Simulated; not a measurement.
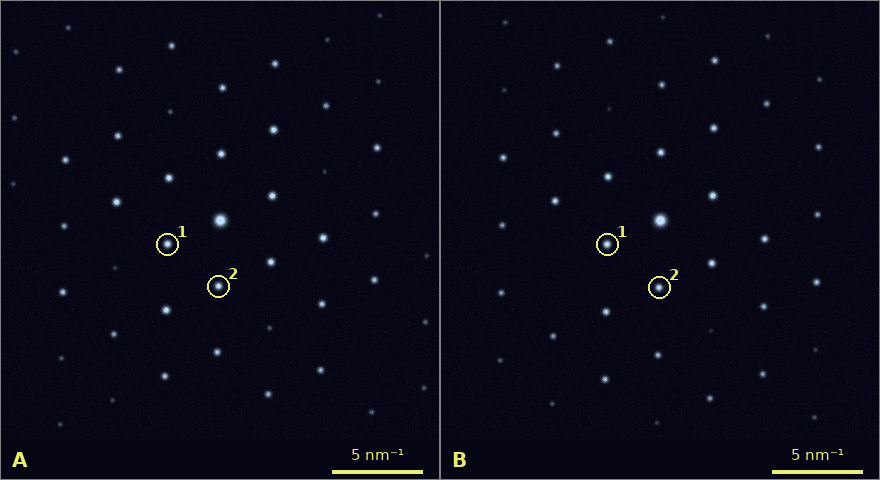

Kinematic electron diffraction patterns (300 kV, B = 0.5 Å², same scale) along [110] of the run's own cell, for the start and the end of one relaxation of Na2SO4 with the program, DFT, PAW plane waves, pbesol. k mesh 4×4×4. The start is a generated model structure, and the relaxation ends in the nearest stationary point of its symmetry, not necessarily the ground state. Spot 1 is 0 0 -2 and spot 2 is -1 1 0 in both.

Start structure:

```yaml
crystal:
  lattice:
    - [-3.01420, 0.00000, 5.02268]
    - [3.01420, 0.00000, 5.02268]
    - [3.01420, 6.22213, 0.00000]
  atoms:
    - { symbol: S, position: [0.12500, 0.12500, 0.25000] }
    - { symbol: S, position: [0.87500, 0.87500, 0.75000] }
    - { symbol: O, position: [0.30360, 0.13860, 0.10180] }
    - { symbol: O, position: [0.13860, 0.30360, 0.39820] }
    - { symbol: O, position: [0.25960, 0.79820, 0.39820] }
    - { symbol: O, position: [0.79820, 0.25960, 0.10180] }
    - { symbol: O, position: [0.69640, 0.86140, 0.89820] }
    - { symbol: O, position: [0.86140, 0.69640, 0.60180] }
    - { symbol: O, position: [0.74040, 0.20180, 0.60180] }
    - { symbol: O, position: [0.20180, 0.74040, 0.89820] }
    - { symbol: Na, position: [0.44100, 0.44100, 0.25000] }
    - { symbol: Na, position: [0.80900, 0.80900, 0.25000] }
    - { symbol: Na, position: [0.55900, 0.55900, 0.75000] }
    - { symbol: Na, position: [0.19100, 0.19100, 0.75000] }
```

> Which pattern belongs to the start structure, and which to the relaxed one?

A is the start: its cell gives d(1) = 3.111 Å, d(2) = 2.713 Å and an angle of 64.2°. B is the relaxed structure, with d(1) = 3.081 Å (-1.0 %), d(2) = 2.653 Å (-2.2 %) and 64.5°.

> Name reflections whose intensity changes strongly on relaxation.

0 0 6 goes from 42 to 20 % of the strongest spot; 1 -1 -4 goes from 98 to 58 % of the strongest spot.

> What did the relaxation do to the structure and the energy?

The volume changed by -5.7 % to 12.69 Å³ an atom; with the mean shift removed, the atoms moved by up to 0.11 Å relative to the cell; the space group stayed Fddd (No. 70); the free energy fell by 220 meV an atom. Relaxed cell: a = 5.717 Å, b = 5.717 Å, c = 6.827 Å, α = 77.20°, β = 102.80°, γ = 61.90°.

The run behind this (14 atoms in its input) took 2.3 min (wall time) on 2 threads of Arm Neoverse V1. Command: `dft run input.yaml --threads 2 --pin off --max-ram 3584MiB --backend cpu --events-out ev --progress --plain --runs-dir out`. The host was shared, and the program was a development build.
